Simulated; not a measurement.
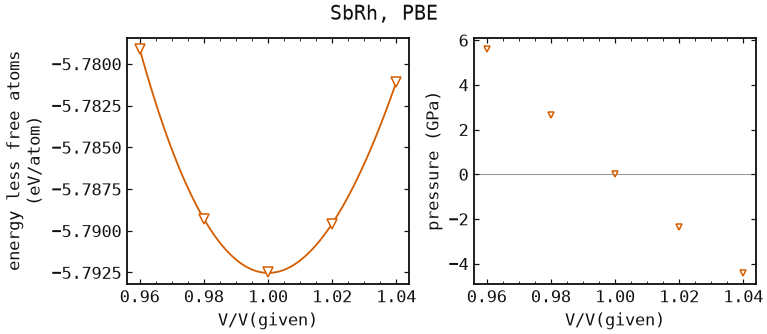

The figure shows the energy less free atoms and pressure against V/V(given) for SbRh, space group Fm-3m (No. 225) (cell built by us, not taken from a database).

Cell as given: a = 3.835 Å, b = 3.835 Å, c = 3.835 Å, α = 60.00°, β = 60.00°, γ = 60.00°; 2 atoms.

Method: periodic Kohn-Sham DFT of a crystal at fixed atoms, scaled to the stated factor times the given cell; pressure positive in compression, energy less spherical unpolarised free atoms. Level: PBE.

method all-electron LAPW; relativity scalar; k mesh 12×12×12; occupations Fermi–Dirac; smearing width 0.08 eV; basis error target 0.25 (meV/atom); nucleus Gaussian.

V(given) is 19.95 Å³/atom.

Tabulate the plotted points.

```json
{"V/V(given)": "0.96", "energy less free atoms (eV/atom)": "-5.7791", "pressure (GPa)": "5.6"}
{"V/V(given)": "0.98", "energy less free atoms (eV/atom)": "-5.7893", "pressure (GPa)": "2.6"}
{"V/V(given)": "1.00", "energy less free atoms (eV/atom)": "-5.7925", "pressure (GPa)": "0.0"}
{"V/V(given)": "1.02", "energy less free atoms (eV/atom)": "-5.7896", "pressure (GPa)": "-2.3"}
{"V/V(given)": "1.04", "energy less free atoms (eV/atom)": "-5.7811", "pressure (GPa)": "-4.4"}
```

Keep in mind: no spin-orbit coupling on heavy atoms.

Timing: 5 timed runs behind this (inputs of 2 atoms) needed 8.7 to 11 s of wall time each (median 8.8 s), on one thread (processor not recorded). The program was a development build.
